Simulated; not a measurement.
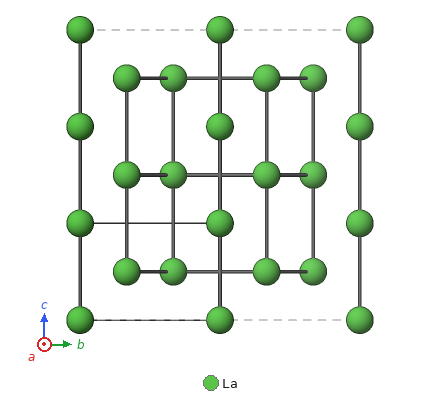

The structure, seen along [100]; the drawing may span several cells.

Given this structure, the end point of a relaxation with DFT, LDA (PW92), plane waves (420 eV) with PAW, scalar-relativistic; the starting structure was generated, so it need not be a known form of this composition, written in its standard cell:

```
CELL_PARAMETERS angstrom
5.72821 0.00000 0.00000
-2.86410 4.96077 0.00000
0.00000 0.00000 3.43177
ATOMIC_POSITIONS crystal
La 0.00000 0.00000 0.00000
La 0.33333 0.66667 0.50000
La 0.66667 0.33333 0.50000
```

### Predict the [100] zone-axis pattern (100 kV, kinematic, B = 0.3 Å²).

The spots form a rectangular net whose two shortest vectors correspond to d = 4.96 Å and 3.43 Å, 90.0° apart. They are 0 1 0 (itself too weak to see) and 0 0 1. The pattern has symmetry 2mm. Reflections such as 0 1 0, 0 2 0, 0 1 -2 are allowed by the space group alone, but for these atoms absent or too weak to see.

Strongest reflections with d > 1.32 Å, one of each family (|F|² from tabulated Gaussian fits of the electron scattering factors, times a small damping for the curvature of the Ewald sphere):

| hkl | d (Å) | I (strongest = 100) |
| --- | --- | --- |
| 0 1 1 | 2.822 | 100 |
| 0 0 2 | 1.716 | 84 |
| 0 3 0 | 1.654 | 77 |
| 0 2 1 | 2.010 | 52 |
| 0 0 1 | 3.432 | 35 |
| 0 3 1 | 1.490 | 7 |

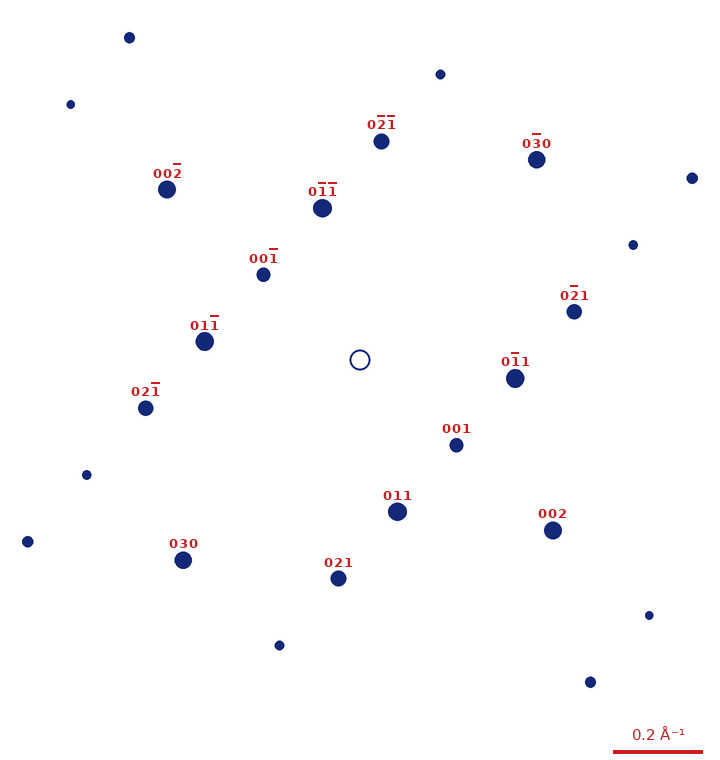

Calculated pattern, seen from the source side with [100] pointing towards the source.

The run behind this (3 atoms in its input) needed 20 s on 2 threads (processor not recorded). The program was a development build.
